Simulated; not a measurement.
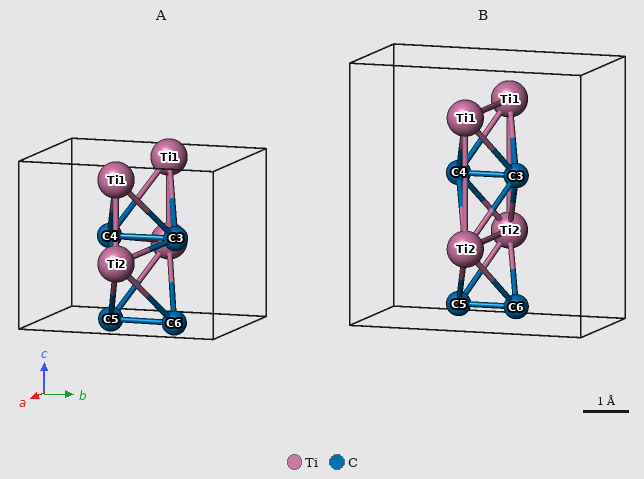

Two geometries of a crystal of TiC$_{2}$ (built on the random type) (coarse preliminary run), drawn at one scale. One is the start of a relaxation, the other its converged end. Style: ball-and-stick. Shown: the cell of the calculation, slightly off an axis.

All numbers below come from DFT PBE, scalar-relativistic, plane waves, PAW. Settings: plane-wave cutoff 420 eV; k-point mesh 6 × 4 × 4; occupations gaussian; smearing width 0.1 eV; no spin polarisation; cell and atoms relaxed; force threshold 0.04 eV/Å; at most 70 steps.

Question: Which geometry has the lower energy?

Answer: Structure B is the relaxed one. Case: random cell with space group Pcc2 (No. 27). The energy falls by 10.987 eV per cell of the calculation in 18 accepted moves (21 points after the start). The largest force component goes from 4.6 to 0.02 eV/Å. Pressure: 59.28 GPa at the start and 0.10 GPa at the end. The SCF was repeated 3 times at an unchanged geometry on a basis and grid sized afresh for the cell, which shifted the energy by 0.969 eV per cell of the calculation at most. The largest moves relative to the cell, 0.62 Å, are those of Ti1 and Ti2. Ti1 goes along −c. Largest moves by element: Ti 0.62 Å, C 0.39 Å. The drawn cell changes as follows: a 3.578 → 2.986 Å (−16.6 %), b 4.596 → 5.470 Å (+19.0 %), c 3.792 → 5.922 Å (+56.2 %); the volume changes by +55.1 %. Among the contacts that change: Ti1–Ti2 1.896 → 2.961 Å, C3–C6 1.898 → 2.961 Å, Ti1–Ti1 3.578 → 2.986 Å, Ti1–C3 2.516 → 2.210 Å. Among the angles between lasting bonds that change: Ti2–C4–Ti2 129.6° → 85.0°, Ti1–C4–Ti2 130.2° → 144.1°, Ti2–C4–C3 64.7° → 72.0°. The space group (tolerance 0.01 Å) goes from Pcc2 (No. 27) to Pmmm (No. 47).

Limits of the set-up: the k-point mesh may be coarse for a cell with partly filled bands.

The PBE cell relaxation behind this (6 atoms in its input) took 81 s of wall time on one thread of Intel Xeon 6975P-C (Granite Rapids), with a peak memory of 0.42 GiB. The command was `dft run input.yaml --threads 1 --pin off --max-ram 2560MiB --backend cpu --events-out ev --progress --plain --runs-dir out`. The host was shared, so the time is rough. The program was a development build.
